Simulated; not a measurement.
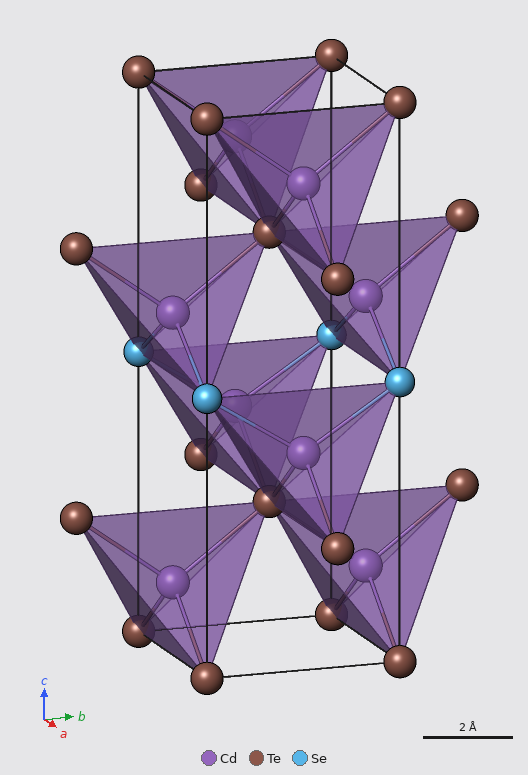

We look at a polyhedral model of the crystal slightly off an axis. The edges of the conventional unit cell are marked. Some neighbours outside the box are added. Cell: a = 4.61 Å, b = 4.61 Å, c = 12.99 Å, α = 90.00°, β = 90.00°, γ = 90.00°.

It goes back to a structure type filled with these elements by a generator (whether the compound takes this form wasn't checked). Earlier steps of the study, as a rule a relaxation of our own, may have changed the cell and positions, so they can lie some per cent off the listed ones. An electronic-structure calculation with the program was run on it.

Question: Give a description of the structure.

Answer: The stoichiometry is Cd₄Te₃Se. Its lattice is primitive tetragonal, its space group P-4m2 (No. 115). In the cell are 4 Cd, 3 Te, 1 Se, which makes 1 formula unit. About every Te there are four Cd in a tetrahedral arrangement at about 2.9 Å. About every Se there are four Cd in a distorted tetrahedral arrangement at about 2.7 Å. Cd takes two kinds of site: 2g with two Te and two Se in a tetrahedral arrangement (about 2.9 Å to Te, 2.7 Å to Se); 2g with four Te in a tetrahedral arrangement at about 2.9 Å. The bonds build a three-dimensional framework.

Results below were computed with an electronic-structure code, DFT PBE, scalar-relativistic, plane waves, PAW; the settings were a kinetic-energy cutoff of 420 eV, k-grid 8×8×4, Gaussian smearing of 0.02 eV, no spin polarisation.

Question: Does it come out as a metal, or with a gap?

Answer: A semiconductor at this level, with a gap of 0.48 eV, direct.

Question: Give the Bader charge of each element.

Answer: Cd +0.52 to +0.62 e; Te -0.52 e; Se -0.73 e.

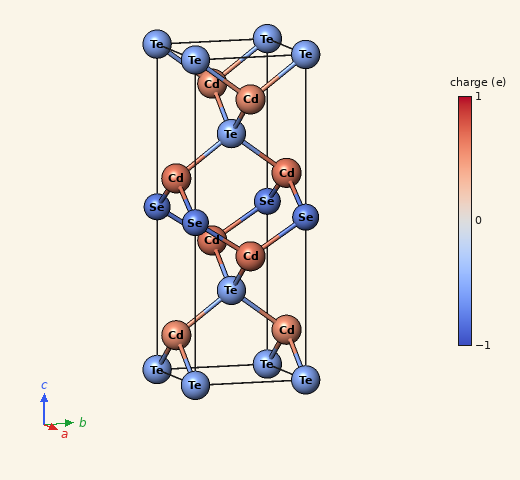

The atoms coloured by those charges. The run's cell of 8 atoms is drawn.

Question: Is the structure in equilibrium?

Answer: Yes. All forces vanish to within 0.01 eV/Å. The pressure is 0.0 GPa, close to zero.

Run time: the PBE single point behind this (8 atoms in its input) took 18 min of wall time on one thread of Intel Xeon at 2.5 GHz (Skylake/Cascade Lake), with a peak memory of 1.9 GiB. The command was `dft run input.yaml --threads 1 --pin off --max-ram 2560MiB --backend cpu --events-out ev --progress --plain --runs-dir out`. The host was shared, so the time is rough. The program was a development build.
